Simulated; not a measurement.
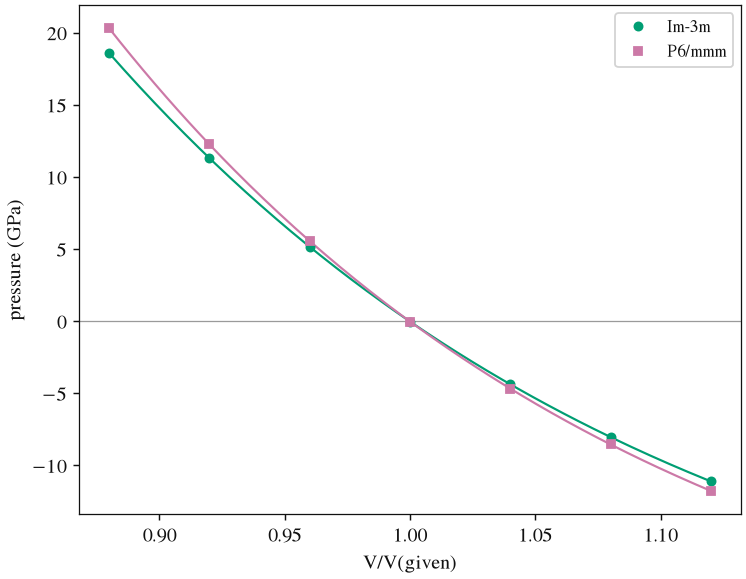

Calculation: plane-wave DFT, scalar-relativistic PAW made under PBE with cores redone for the functional, no dispersion; the given relaxed cell is scaled uniformly, energy at zero smearing counts from the unscaled cell, pressure at the given Fermi-Dirac smearing is positive in compression. Level: LDA, no spin polarisation.

- wave cutoff: 420 eV
- smearing width: 0.1 eV

Figure. Pressure against V/V(given), with one curve for each structure, for Ti.

Settings that differ: Im-3m: k mesh 16×16×16; P6/mmm: k mesh 9×9×13; V(given) differs: Im-3m 15.91 Å³/atom, P6/mmm 15.86 Å³/atom.

The fitted equilibrium volumes, smallest first, are P6/mmm 15.84, Im-3m 15.84 Å³/atom. The fitted bulk moduli, smallest first, are Im-3m 120, P6/mmm 128 GPa. For Im-3m, the pressure falls from 18.58 GPa at V/V(given) 0.88 to −11.11 GPa at 1.12, and changes sign near 1.00. For P6/mmm, the pressure falls from 20.30 GPa at V/V(given) 0.88 to −11.77 GPa at 1.12, and changes sign near 1.00.

Cost: 14 timed runs behind this took 0.61 to 4.1 s of wall time each (median 1.5 s), on 2 threads of Arm Neoverse V2 (where recorded). Some hosts were shared, so the times are rough. The program was a development build.
